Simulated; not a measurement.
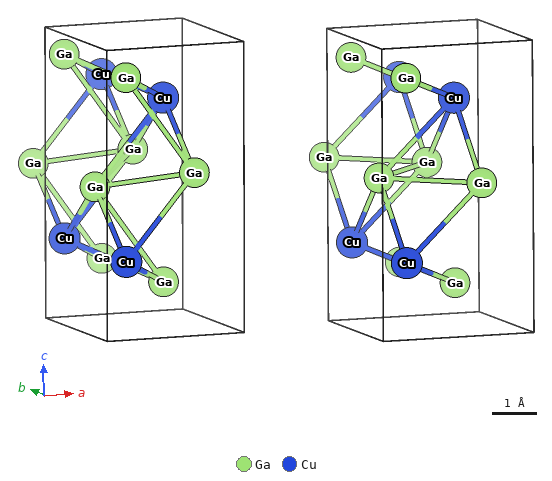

Two geometries of a crystal of Ga2Cu (a generated structure, set up in P-1), drawn at one scale. One is the start of a relaxation, the other its converged end. Style: ball-and-stick. Shown: the cell of the calculation, repeated 1 × 2 × 1 with one cell outlined, slightly off an axis.

These are results of DFT PBE, scalar-relativistic, plane waves, PAW, not measurements. (plane-wave cutoff 420 eV; k-point mesh 12 × 10 × 6; occupations gaussian; smearing width 0.1 eV; no spin polarisation; cell and atoms relaxed; force threshold 0.01 eV/Å; at most 80 steps)

Which geometry has the lower energy?

Answer. The right one is the relaxed one. Over 12 accepted moves (15 points after the start) the energy falls by 12.7 meV per atom. Largest force component: 0.099 eV/Å at the start, 0.0011 eV/Å at the end. Pressure: 0.11 GPa at the start and 0.01 GPa at the end. The line search rejected the trial step at point 7 of the run, counted from 0. The SCF was repeated twice at an unchanged geometry on a basis and grid sized afresh for the cell, which shifted the energy by 0.4 meV per atom at most. The largest moves relative to the cell, 0.24 Å, are those of Ga atoms. By element the largest moves are Ga 0.24 Å, Cu 0.02 Å. The volume changes by −0.2 %, with a 3.407 → 3.744 Å (+9.9 %), b 4.176 → 3.771 Å (−9.7 %), c 6.783 → 6.820 Å (+0.5 %), α 89.6° → 90.0°, β 89.4° → 90.0°, γ 88.4° → 88.1°. Some distances before and after: Ga–Ga 2.857 → 3.161 Å, Ga–Ga 2.895 → 3.162 Å, Ga–Ga 2.706 → 2.613 Å, Ga–Ga 2.784 → 2.701 Å. Bond angles that change, for instance: Cu–Ga–Cu 73.8° → 84.8°, Cu–Ga–Cu 96.1° → 85.6°, Cu–Ga–Cu 74.6° → 84.8°. The space group (tolerance 0.01 Å) goes from P-1 (No. 2) to P2/c (No. 13).

Time and hardware: the PBE cell relaxation behind this (6 atoms in its input) took 9.9 min of wall time on one thread of AMD EPYC 9R45 (Zen 5), with a peak memory of 1.4 GiB. Command: `dft run input.yaml --threads 1 --pin off --max-ram 2560MiB --backend cpu --events-out ev --progress --plain --runs-dir out`. The host was shared, so the time is rough. The program was a development build.
